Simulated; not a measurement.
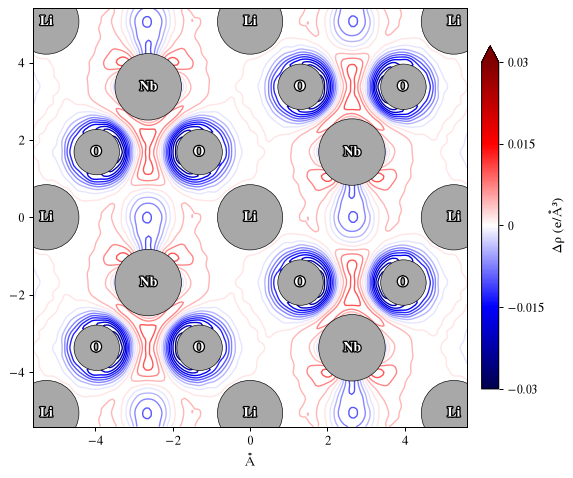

LiNbO$_{2}$. Difference of the valence pseudo-densities of two functionals at the same geometry, on the (110) plane of the calculation cell: one of PBE and r2SCAN less the other.

Space group P6₃/mmc; a generated structure, not necessarily the stable one.

Both computed with an electronic-structure code (plane waves, PAW), on the same k-point mesh. Grey discs cover the atomic cores.

Which was subtracted from which, and what does the map show?

It is PBE less r2SCAN. Against r2SCAN, PBE gives more density around Nb (+0.005 e/Å³ on average at 1.1 Å from the nucleus), less density around O (−0.014 e/Å³ on average at 0.7 Å from the nucleus) and a change of +0.006 e/Å³ at the midpoint of Nb–O.

Run times: of two timed runs behind this (inputs of 8 atoms), the shorter needed 39 s of wall time and the longer 48 s, on one thread of AMD EPYC 9R45 (Zen 5). The hosts were shared with other jobs. The program was a development build.
